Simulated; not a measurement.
System: antifluorite-type Mg2Ge, space group Fm-3m, 3 atoms in the primitive cell, relaxed with r2SCAN; unstrained, cubic a = 6.366 Å. The cell is strained biaxially in the xy plane; the length along z is relaxed again with r2SCAN. Points keep the names of the unstrained cell; those that the strain makes unlike carry their directions on the cubic axes x, y, z. Level of theory: r2SCAN, built-in PAW set, no spin polarisation, no spin-orbit coupling, 8×8×8 k mesh, 500 eV cutoff, Fermi-Dirac smearing of 0.02 eV.

At 0 % the lowest conduction levels at the points plotted lie 0.44 eV (X [100]/[010]), 0.44 eV (X [001]) and 1.67 eV (Γ) above the valence top at Γ.

> How does each level move from −3.15 % to +3.02 %?

X [100]/[010] goes from 0.25 through a maximum of 0.44 eV near 0 % to 0.42 eV, X [001] falls by 0.22 eV and Γ falls by 0.65 eV. Unstrained, the X points are equivalent. At −3.15 % the lowest conduction level is 0.25 eV at X [100]/[010] and 0.46 eV at X [001] above the valence top, a splitting of 0.20 eV, or 64 meV for each 1 % of strain on average.

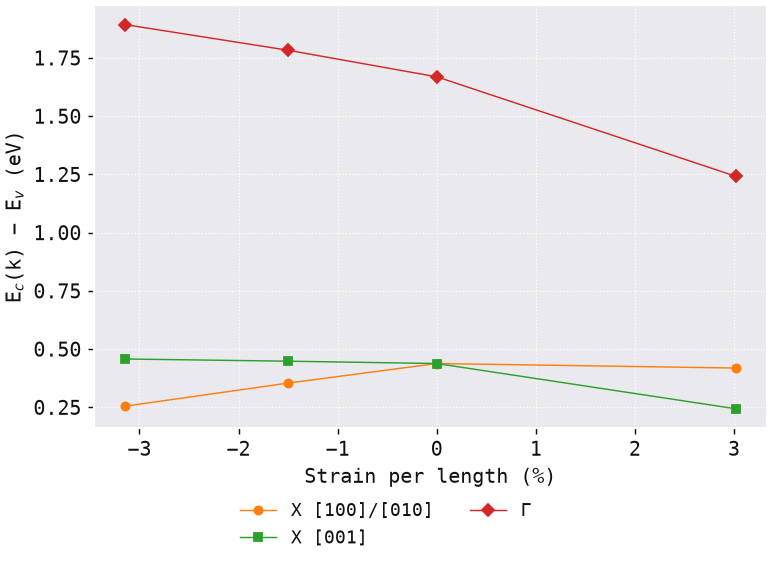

Lowest conduction level at each named k point, counted from the valence-band top at Γ.

```
 strain  X [100]/[010] (eV)  X [001] (eV)  Γ (eV)
−3.15 %                0.25          0.46    1.89
 −1.5 %                0.35          0.45    1.78
    0 %                0.44          0.44    1.67
+3.02 %                0.42          0.24    1.24
```

The strain splits the threefold valence top at Γ, and levels count from its highest part. Spin-orbit coupling is left out, which matters for Ge. The PAW data sets were made with another functional. LDA, GGA and most meta-GGA functionals understate gaps. The cell was built by a generator and needn't be a form met in nature.

Timing: 4 timed runs behind this (r2SCAN single point; inputs of 3 atoms) took 1.4 to 3.8 s of wall time each, on 4 threads of Intel Xeon 6975P-C (Granite Rapids), where recorded. Some hosts were shared, and the program was a development build.
